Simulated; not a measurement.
**Two runs on Pt**

System: Pt (P6₃/mmc, 4 atoms in the cell).
Method of run A: DFT, PBEsol, plane waves, PAW, Ueff = 8 eV on Pt d, no spin polarisation.

The structure was built on a prototype by a generator; it need not be a known phase. Text and figures count atoms from 1; the logs count them from 0 in places.

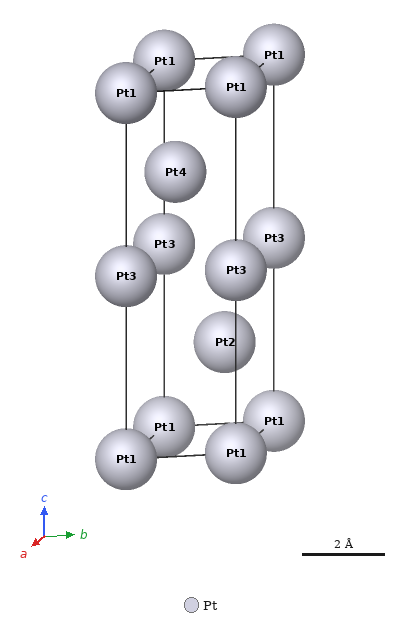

Figure 1. The input geometry (spheres-only view of the cell of the calculation, seen slightly off an axis; atoms are numbered from 1 in the order of the input).

**Input file, run A**
```yaml
crystal:
  lattice:
    - [2.7252000919, 0.0, 0.0]
    - [-1.362600046, 2.36009251, 0.0]
    - [0.0, 0.0, 9.4131933177]
  atoms:
    - { symbol: Pt, position: [0.0, 0.0, 0.0] }
    - { symbol: Pt, position: [0.3333333333, 0.6666666667, 0.25] }
    - { symbol: Pt, position: [0.0, 0.0, 0.5] }
    - { symbol: Pt, position: [0.6666666667, 0.3333333333, 0.75] }
basis:
  ecutwfc: 420
  ecutrho_ratio: 8
kpoints:
  mp_grid: { grid: [18, 18, 5] }
hamiltonian:
  xc: pbesol
  hubbard: { sites: [{ species: Pt, l: d, u_eff: 8.0 }], double_counting: amf }
scf:
  occupations: { method: gaussian, width: 0.1 }
output:
  forces: true
  eigenvalues: true
  stress: true
relax:
  adjacent_minimum: "off"
  f_tol: 0.01
  max_steps: 45
  cell: { stress_tol: 0.05 }
```

Command:
```bash
dft run input.yaml --threads 1 --pin off --max-ram 2560MiB --backend cpu --events-out ev --progress --plain --runs-dir out
```

Hardware: 1 thread of Arm Neoverse V1, 24 GiB of memory available, shared host.

**Output, shortened to warnings, some set-up lines, iterations and results (run A)**
```
Basis set: ecut = 420 eV, 1201 PW (Γ), exchange–correlation on 54×54×180 points (8 copies of the dense FFT grid, shifted against one another)
Symmetry: 24 space group operations
k-points: 111 of 1620
Initial density: superposition of atomic densities (chi_scale 0.1, normalization cell)
[...]
SCF iter   1: F=—  HF=-49536.822270 eV  |F-HF|=—  |Δ(HF+E_count)|=         —  Δρ=9.45e-2  dr2=5.06e0  ethr=3.10e-3  ⟨swp⟩=5.8  Hψ=15993  notcnv=0  defer=25
SCF iter   2: F=—  HF=-49535.687966 eV  |F-HF|=—  |Δ(HF+E_count)|=    1.13e0  Δρ=4.68e-2  dr2=1.07e0  ethr=3.10e-3  ⟨swp⟩=2.1  Hψ=8223  notcnv=0  defer=221
SCF iter   3: F=—  HF=-49535.522264 eV  |F-HF|=—  |Δ(HF+E_count)|=   1.66e-1  Δρ=1.16e-2  dr2=3.78e-2  ethr=1.49e-3  ⟨swp⟩=2.0  Hψ=7444  notcnv=0  defer=221
SCF iter   4: F=—  HF=-49535.541550 eV  |F-HF|=—  |Δ(HF+E_count)|=   1.93e-2  Δρ=8.01e-3  dr2=5.37e-2  ethr=5.25e-5  ⟨swp⟩=2.5  Hψ=8973  notcnv=0  defer=216
SCF iter   5: F=—  HF=-49535.544803 eV  |F-HF|=—  |Δ(HF+E_count)|=   3.25e-3  Δρ=4.87e-3  dr2=5.62e-3  ethr=5.25e-5  ⟨swp⟩=1.3  Hψ=4736  notcnv=0  defer=216
[... 52 lines ...]
SCF iter   5: F=—  HF=-49535.629220 eV  |F-HF|=—  |Δ(HF+E_count)|=   1.72e-9  Δρ=1.18e-6  dr2=8.40e-10  ethr=2.83e-12  ⟨swp⟩=2.1  Hψ=8421  notcnv=0
SCF iter   6: F=—  HF=-49535.629220 eV  |F-HF|=—  |Δ(HF+E_count)|=  3.42e-10  Δρ=4.17e-7  dr2=4.40e-11  ethr=1.17e-12  ⟨swp⟩=2.0  Hψ=8405  notcnv=0
SCF iter   7: F=-49535.629220 eV  HF=-49535.629220 eV  |F-HF|=1.46e-11  |Δ(HF+E_count)|=  5.82e-11  Δρ=6.80e-8  dr2=1.41e-12  ethr=1.00e-12  ⟨swp⟩=4.1  Hψ=15717  notcnv=0
SCF 6 converged in 7 iterations: F = -49535.629220 eV  dr2 = 1.41e-12
relax step   6: F+E_penalty+E_count = -49535.62921955 eV  Δ(F+E_penalty+E_count) = -2.570e-4 eV  max|allowed force component| = 6.794e-17 eV/Å  Δτ_max = 0.0000 Å  P = -0.008 …
basis re-selected at this cell: Δ(F+E_penalty+E_count) = -2.570e-4 eV, ΔP = -0.005 GPa vs the last step (what re-selecting the basis moved, of the pressure what is left beyond the Pulay correction that the steps carried, after the strain that the cell walked since its last selection, with what the …
SCF converged after 7 iterations
Free energy (F): -49535.629220 eV
Harris-Foulkes:  -49535.629220 eV  (|F-HF|=1.46e-11)
Internal energy: -49535.613771 eV  (E = F + TS)
E sigma→0 (E₀):  -49535.621495 eV
Entropy (-TS):   -0.015449 eV (-3.862 meV/atom)
Fermi energy:    23.058748 eV
--- Per-component energies (eV) ---
  E_band       = -558.203462
  E_kinetic    = 2549.875849
  E_local      = -5931.542591  (includes V_loc(G=0)·N_el)
  E_nonlocal   = 811.970530
  E_hartree    = 2193.863429
  E_xc         = -1040.927582
  E_vxc        = -1209.057287  (∫ρ·V_xc dr)
  E_hubbard    = -1.609434  (on-site DFT+U / exact-exchange correction)
  E_vhub       = -3.218870  (the Hubbard potential's part of the band-sum identity)
  E_paw        = -37265.274773  (= ΣΔE_a)
  E_vpaw       = -1163.958025  (= ΣTr[D̂ρ^β])
  E_aug_tail   = 0.000085  (compensation charges beyond the density's cutoff)
  E_ewald      = -10853.117207
  E_core_change = 1.147925  (= ΣΔE_core)
  E_smearing   = -0.015449  (= −TS)
  E_closure    = -0.000000  (closes the sum)
  Σ components = -49535.629220   (vs F -49535.629220, Δ=0.00e0)
DFT+U double counting: amf (around mean field; hamiltonian.hubbard.double_counting)
--- Forces (eV/Å), atoms counted from 1 ---
  atom   1  Pt     0.00000000     0.00000000     0.00000000
  atom   2  Pt     0.00000000    -0.00000000     0.00000000
  atom   3  Pt     0.00000000     0.00000000     0.00000000
  atom   4  Pt    -0.00000000     0.00000000    -0.00000000
  max |Σ_I F_I| component: 9.25e-18 eV/Å
--- Stress (GPa, compression-positive) ---
       -0.010511      -0.000000      -0.000000
        0.000000      -0.010511      -0.000000
       -0.000000      -0.000000      -0.002706
  P = ⅓ Tr σ = -0.0079 GPa (-0.079 kbar)
Occupation matrices written to [file]
--- Relaxed structure (5 steps of the walk, 5 accepted, 1 SCFs on fresh bases) ---
  F+E_penalty+E_count = -49535.62921955 eV   max|allowed force component| = 6.794e-17 eV/Å   (the final SCF, on the basis selected at the relaxed cell)
  cell:  # Å, volume = 61.2220 Å³
[...]
```

For run B the input was changed thus:
```diff
-  ecutrho_ratio: 8
-  hubbard: { sites: [{ species: Pt, l: d, u_eff: 8.0 }], double_counting: amf }
+  populations: true
```

Predict how the results change.

The total energies belong to different models, so their difference says nothing on which is more stable or more accurate. The volume per atom goes from 15.31 to 15.08 Å³. The SCF takes 32 iterations over all geometry steps against 50. On the same kind of shared host run B took about 0.51 times as long. The two runs start from different initial densities, which also moves the count.

**Output, shortened to warnings, some set-up lines, iterations and results (run B)**
```
Basis set: ecut = 420 eV, 1201 PW (Γ), exchange–correlation on 40×40×128 points (8 copies of the dense FFT grid, shifted against one another)
Symmetry: 24 space group operations
k-points: 111 of 1620
Initial density: superposition of atomic densities (neutral atoms: chi_scale 0, normalization atom), corrected by the library's trained network
[...]
SCF iter   1: F=—  HF=-49535.153193 eV  |F-HF|=—  |Δ(HF+E_count)|=         —  Δρ=8.71e-3  dr2=3.08e-2  ethr=1.77e-3  ⟨swp⟩=5.8  Hψ=17250  notcnv=0  defer=39
SCF iter   2: F=—  HF=-49535.148935 eV  |F-HF|=—  |Δ(HF+E_count)|=   4.26e-3  Δρ=4.36e-3  dr2=7.96e-3  ethr=4.28e-5  ⟨swp⟩=1.9  Hψ=6627  notcnv=0  defer=40
SCF iter   3: F=—  HF=-49535.147085 eV  |F-HF|=—  |Δ(HF+E_count)|=   1.85e-3  Δρ=6.04e-4  dr2=1.51e-4  ethr=1.11e-5  ⟨swp⟩=2.0  Hψ=6696  notcnv=0  defer=40
SCF iter   4: F=—  HF=-49535.147086 eV  |F-HF|=—  |Δ(HF+E_count)|=   4.00e-7  Δρ=1.03e-4  dr2=8.29e-6  ethr=2.10e-7  ⟨swp⟩=1.5  Hψ=5805  notcnv=0  defer=40
SCF iter   5: F=—  HF=-49535.147057 eV  |F-HF|=—  |Δ(HF+E_count)|=   2.90e-5  Δρ=2.88e-5  dr2=4.51e-7  ethr=1.15e-8  ⟨swp⟩=2.1  Hψ=7984  notcnv=0  defer=40
[... 32 lines ...]
SCF iter   6: F=-49535.164628 eV  HF=-49535.164628 eV  |F-HF|=0.00e0  |Δ(HF+E_count)|=  7.28e-12  Δρ=1.29e-8  dr2=6.78e-14  ethr=1.00e-12  ⟨swp⟩=1.0  Hψ=4884  notcnv=0
SCF iter   7: F=-49535.164628 eV  HF=-49535.164628 eV  |F-HF|=0.00e0  |Δ(HF+E_count)|=    0.00e0  Δρ=2.63e-9  dr2=3.21e-15  ethr=1.00e-12  ⟨swp⟩=1.0  Hψ=4884  notcnv=0
SCF iter   8: F=-49535.164628 eV  HF=-49535.164628 eV  |F-HF|=7.28e-12  |Δ(HF+E_count)|=  7.28e-12  Δρ=5.36e-10  dr2=1.00e-16  ethr=1.00e-12  ⟨swp⟩=1.0  Hψ=10258  notcnv=0
SCF 5 converged in 8 iterations: F = -49535.164628 eV  dr2 = 1.00e-16
relax step   5: F+E_penalty+E_count = -49535.16462779 eV  Δ(F+E_penalty+E_count) = +5.447e-5 eV  max|allowed force component| = 4.857e-17 eV/Å  Δτ_max = 0.0000 Å  P = -0.019 …
basis re-selected at this cell: Δ(F+E_penalty+E_count) = +5.447e-5 eV, ΔP = -0.001 GPa vs the last step (what re-selecting the basis moved, of the pressure what is left beyond the Pulay correction that the steps carried, after the strain that the cell walked since its last selection, with what the …
SCF converged after 8 iterations
Free energy (F): -49535.164628 eV
Harris-Foulkes:  -49535.164628 eV  (|F-HF|=7.28e-12)
Internal energy: -49535.126948 eV  (E = F + TS)
E sigma→0 (E₀):  -49535.145788 eV
Entropy (-TS):   -0.037680 eV (-9.420 meV/atom)
Fermi energy:    23.244547 eV
--- Per-component energies (eV) ---
  E_band       = -526.617005
  E_kinetic    = 2552.181860
  E_local      = -5854.920526  (includes V_loc(G=0)·N_el)
  E_nonlocal   = 811.873835
  E_hartree    = 2169.154638
  E_xc         = -1041.787859
  E_vxc        = -1210.213586  (∫ρ·V_xc dr)
  E_paw        = -37265.281996  (= ΣΔE_a)
  E_vpaw       = -1163.848605  (= ΣTr[D̂ρ^β])
  E_aug_tail   = 0.000742  (compensation charges beyond the density's cutoff)
  E_ewald      = -10907.495566
  E_core_change = 1.147925  (= ΣΔE_core)
  E_smearing   = -0.037680  (= −TS)
  E_closure    = 0.000000  (closes the sum)
  Σ components = -49535.164628   (vs F -49535.164628, Δ=0.00e0)
--- Forces (eV/Å), atoms counted from 1 ---
  atom   1  Pt    -0.00000000    -0.00000000    -0.00000000
  atom   2  Pt     0.00000000     0.00000000    -0.00000000
  atom   3  Pt    -0.00000000    -0.00000000     0.00000000
  atom   4  Pt    -0.00000000     0.00000000     0.00000000
  max |Σ_I F_I| component: 2.78e-17 eV/Å
--- Stress (GPa, compression-positive) ---
       -0.037050       0.000000      -0.000000
        0.000000      -0.037050       0.000000
       -0.000000       0.000000       0.016373
  P = ⅓ Tr σ = -0.0192 GPa (-0.192 kbar)
--- Relaxed structure (4 steps of the walk, 4 accepted, 1 SCFs on fresh bases) ---
  F+E_penalty+E_count = -49535.16462779 eV   max|allowed force component| = 4.857e-17 eV/Å   (the final SCF, on the basis selected at the relaxed cell)
  cell:  # Å, volume = 60.3154 Å³
    - [2.748099587804264, 2.911006126364813e-11, 2.4950783418261322e-33]
    - [-1.3740497939273422, 2.3799240551534826, 1.8007339905872243e-33]
    - [7.387134044771586e-33, 1.2157991448686567e-32, 9.222164958769495]
  atoms:
[...]
```

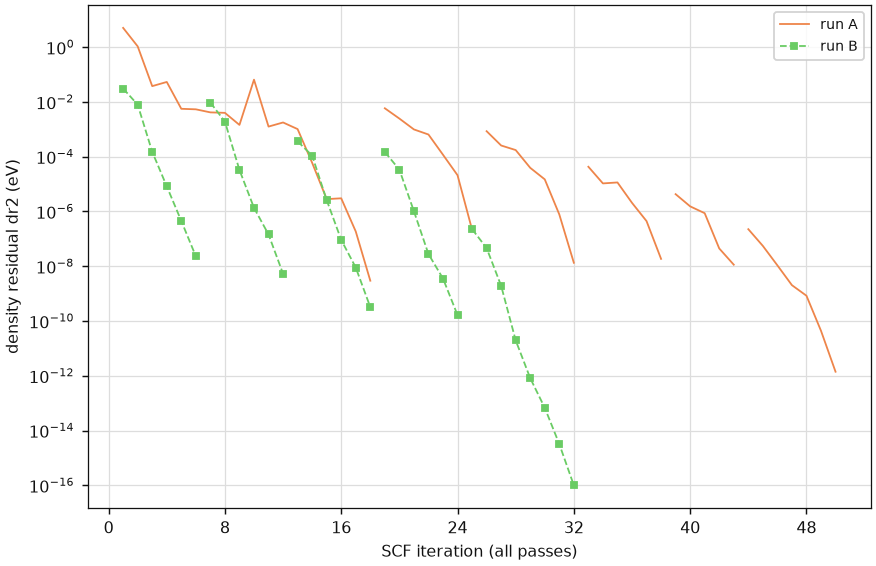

Figure 2. Convergence of the two runs: density residual dr2 against the SCF iteration. A break in a curve parts two SCF passes. Run A takes 50 iterations in all, and run B takes 32.

**The two runs side by side**

```tsv
quantity	run A	run B
outcome	converged	converged
free energy per atom (eV)	−12383.9073	−12383.7912
energy per atom, smearing taken to zero (eV)	−12383.9054	−12383.7864
gap on the mesh (eV)	0.00	0.00
pressure (GPa)	−0.01	−0.02
volume per atom (Å³)	15.31	15.08
largest force (eV/Å)	0.000	0.000
SCF iterations	50	32
irreducible k-points	111	111
wall time (shared host)	2.1 min	64 s
```

For both runs: Spin–orbit coupling is left out, which matters for Pt.
